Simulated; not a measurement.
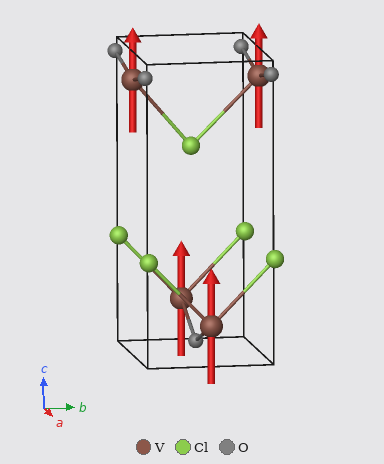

Structure drawing (ball-and-stick), viewed slightly off an axis. The simulation cell is drawn as a box. Arrows are the site magnetic moments above 0.25 μB (those induced on non-metal atoms are left out); longer means larger, and red and blue are up and down (without spin-orbit coupling the axis itself is arbitrary).

This is the lowest state found for VClO. The calculation used DFT, PAW plane waves, r2SCAN, with a cutoff energy of 500 eV, a 5×6×3 grid in reciprocal space, Fermi-Dirac smearing of 0.1 eV, collinear spins.

What order do the moments form, and how large are they?

Answer. Ferromagnetic (within this cell). Site moments: 2 V +1.3 to +1.7 μB. The net spin moment of the whole cell is 4.0 μB, including what lies between the atoms and on sites without an arrow.

Shown is a known structure type with the cell strained and the atoms shaken on purpose, as it stood before any relaxation. It was run through an electronic-structure code as a DFT input.

At this level of theory the cell isn't at rest (force components up to 2.0 eV/Å), so its distances can differ from those at equilibrium, the more so the softer the solid, and its magnetic state may change on relaxation.

The run behind this (6 atoms in its input) took 2.9 min of wall time on one thread (processor not recorded). The program was a development build.
